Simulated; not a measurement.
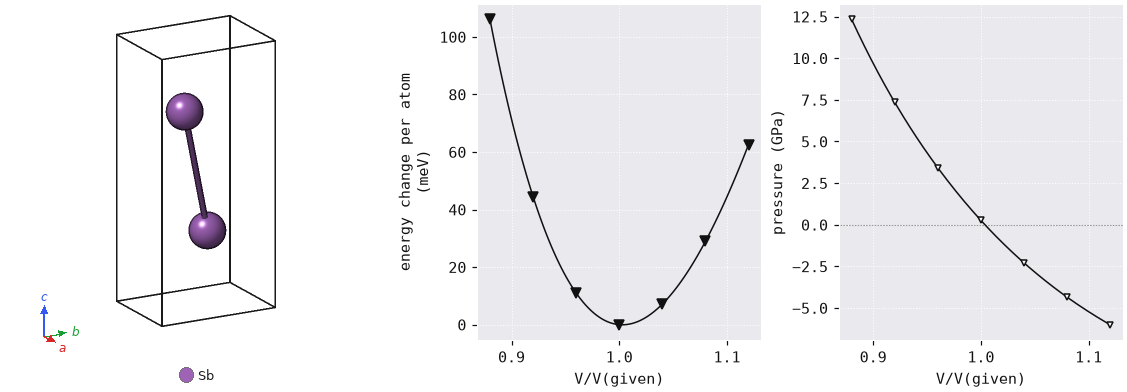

The figure shows the energy change per atom and pressure against V/V(given) for Sb, space group P6_3/mmc (No. 194). The conventional cell is drawn beside the plot.

Cell as given: a = 3.296 Å, b = 3.296 Å, c = 5.449 Å, α = 90.00°, β = 90.00°, γ = 120.00°; 2 atoms.

How it was computed, with an electronic-structure code: plane-wave DFT, scalar-relativistic PAW made under PBE with cores redone for the functional, no dispersion; the given relaxed cell is scaled uniformly, energy at zero smearing counts from the unscaled cell, pressure at the given Fermi-Dirac smearing is positive in compression. Level: LDA, no spin polarisation.

```tsv
setting	value
wave cutoff	420 eV
smearing width	0.1 eV
k mesh	12×12×7
```

V(given) is 25.63 Å³/atom.

Question: Give the fitted equation-of-state parameters.

Answer: A third-order Birch–Murnaghan fit gives V0 = 25.70 Å³/atom, B0 = 69.8 GPa and B′ = 4.4.

Question: Read off the course of the pressure.

Answer: It falls from 12.33 GPa at V/V(given) 0.88 to −6.01 GPa at 1.12, and changes sign near 1.00.

Cost: 7 timed runs behind this (inputs of 2 atoms) took 1.3 to 1.7 s of wall time each (median 1.6 s), on 2 threads of Intel Xeon Platinum 8375C (Ice Lake). The hosts were shared with other jobs. The program was a development build.
